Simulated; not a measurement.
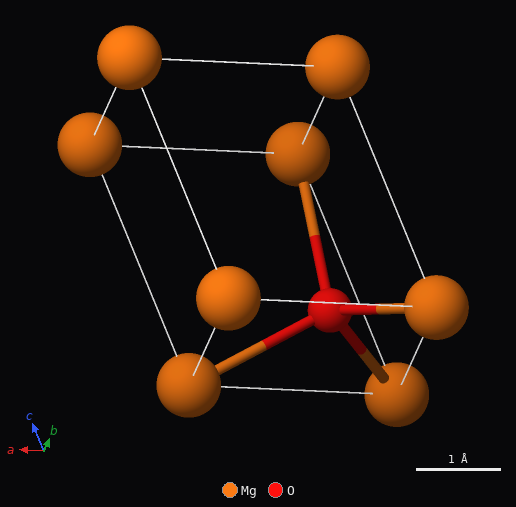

The figure gives a ball-and-stick picture of the atoms, viewed from a general direction. Thin lines show the simulation cell, with boundary atoms drawn in all their periodic places.

Full input:
```yaml
crystal:
  lattice:
    - [0.0, 2.2820056627, 2.3961059458]
    - [2.2820056627, 0.0, 2.3961059458]
    - [2.2820056627, 2.2820056627, 0.0]
  atoms:
    - { symbol: Mg, position: [0.0, 0.0, 0.0] }
    - { symbol: O, position: [0.25, 0.25, 0.25] }
kpoints:
  mp_grid: { grid: [6, 6, 6] }
  band_path:
    path:
      - [0.0, 0.0, 0.0]
      - [-0.5, -0.5, 0.0]
      - [-0.375, -0.375, 0.25]
      - [-0.375, 0.0, 0.375]
      - [0.0, 0.0, 0.5]
      - [-0.5, -0.25, 0.25]
      - [0.109375, 0.109375, 0.21875]
    npoints: 1
hamiltonian:
  xc: hse06
scf:
  occupations: { method: fixed }
  n_extra_bands: 4
output:
  forces: true
  stress: true
  eigenvalues: true
```
Run as:
```sh
dft run input.yaml --threads 2 --pin off --max-ram 2211MiB --backend cpu --events-out ev --progress --plain --runs-dir out
```

Electronic-structure method: DFT, HSE06, plane waves, PAW. Parameters: a cutoff energy of 420 eV, 6×6×6 k-mesh, no spin polarisation.

> Is the electronic structure metallic or gapped?

An insulator at this level, with a gap of 4.91 eV, indirect, though the smallest direct gap is only 8 meV larger.

> What is the pressure at this volume?

The computed pressure is -5.7 GPa (stretched: it would shrink). The stress isn't hydrostatic: its largest component is 7.7 GPa in size.

Origin of the cell: a structure type filled with these elements by a generator (whether the compound takes this form wasn't checked). The cell was then strained or its atoms displaced on purpose. A calculation with the program used it as input.

At this level of theory the cell isn't at rest (stretched, at -6 GPa), so its distances can differ from those at equilibrium, the more so the softer the solid.

The HSE06 single point behind this (2 atoms in its input) needed 2.2 min (wall time) on 2 threads (processor not recorded). The program was a development build.
